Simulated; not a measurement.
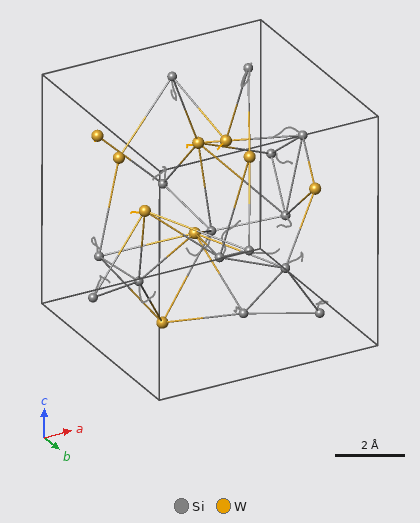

A Born-Oppenheimer molecular dynamics run of an amorphous cell of composition Si5W3 (24 atoms in the cell), 72 fs long. Lines trace each atom's path, in the colour of its element; spheres stand at the starting positions. Seen from a free direction in the simulation cell.

Method: DFT PBE, scalar-relativistic, plane waves, PAW. Run with plane-wave cutoff 320 eV; k-point mesh 1 × 1 × 1; Fermi-Dirac smearing 0.305 eV; volume 1.05 times that of the reference cell; set temperature 3540 K; time step 3 fs.

The input:
```yaml
crystal:
  lattice:
    - [7.204199, -0.081882, 0.007051]
    - [-0.081882, 7.490234, 0.162359]
    - [0.007051, 0.162359, 7.495186]
  atoms:
    - { symbol: Si, position: [0.6219948429, 0.9160904245, 0.6229540014] }
    - { symbol: Si, position: [0.8067163913, 0.5716693301, 0.203134483] }
    - { symbol: Si, position: [0.1244983829, 0.7966959534, 0.8296238499] }
    - { symbol: Si, position: [0.8665205405, 0.1518669507, 0.0882312668] }
    - { symbol: Si, position: [0.9306092597, 0.0229289585, 0.8157989784] }
    - { symbol: Si, position: [0.5433957362, 0.7062958954, 0.1252504352] }
    - { symbol: Si, position: [0.3168042865, 0.8530842592, 0.6016509352] }
    - { symbol: Si, position: [0.5527635919, 0.9204906651, 0.9113210347] }
    - { symbol: Si, position: [0.20133259, 0.0609277086, 0.0030166746] }
    - { symbol: Si, position: [0.8088514844, 0.8613761581, 0.1286689525] }
    - { symbol: Si, position: [0.2832549911, 0.2978128586, 0.1549469452] }
    - { symbol: Si, position: [0.4860226793, 0.2017400468, 0.9602543779] }
    - { symbol: Si, position: [0.0636720378, 0.3672965828, 0.3457702535] }
    - { symbol: Si, position: [0.7907987763, 0.7465234829, 0.8611500355] }
    - { symbol: Si, position: [0.6406813303, 0.3205944559, 0.1833635604] }
    - { symbol: W, position: [0.1563843151, 0.7354327155, 0.1896923436] }
    - { symbol: W, position: [0.4301583582, 0.5006353856, 0.4158016964] }
    - { symbol: W, position: [0.9346777602, 0.0288567241, 0.4291212302] }
    - { symbol: W, position: [0.4239339128, 0.5404422203, 0.8286342611] }
    - { symbol: W, position: [0.9146427451, 0.6237646325, 0.5459586149] }
    - { symbol: W, position: [0.0077190299, 0.4564722219, 0.9232719845] }
    - { symbol: W, position: [0.6942874041, 0.2732259251, 0.6604469466] }
    - { symbol: W, position: [0.2436219706, 0.2011796532, 0.6629320916] }
    - { symbol: W, position: [0.4655344387, 0.0096152131, 0.2969733873] }
  symmetry: { detect: false }
basis:
  ecutwfc: 320
  xc_grid: 1
kpoints:
  mp_grid: { grid: [1, 1, 1], shift: [0.25, 0.25, 0.25] }
hamiltonian:
  xc: pbe
scf:
  occupations: { method: fermi_dirac, width: 0.3051 }
  lower_state_search: "off"
  convergence: { dr2_threshold: 1.0e-05 }
output:
  forces: true
  stress: true
md:
  timestep: 3.0
  n_steps: 24
  ensemble: nvt_langevin
  friction: 0.03
  temperature: 3540.0
  initial_velocities: maxwell_boltzmann
  seed: 9304
```

Launched with:
```bash
dft run input.yaml --threads 2 --pin off --max-ram 5120MiB --backend cpu --events-out ev --progress --plain --runs-dir out
```

How do the atoms move?

In the second half of the run the atoms are, in the root-mean-square, this far from where they began (common drift taken out): Si 0.71 Å, W 0.28 Å. The run lasts only 72 fs, too short to tell vibration from diffusion. Bond changes: 7 Si–Si bonds break between 21 fs and 72 fs; one Si–Si bond forms at about 54 fs.

Limits of the set-up: the cutoff lies below the recommended one; the periodic images lie only 7.2 Å apart, so the values are limited by the cell's size.

Cost: 2.6 min on 2 threads of AMD EPYC (Zen 3), with other jobs on the host, peak memory 0.53 GiB.
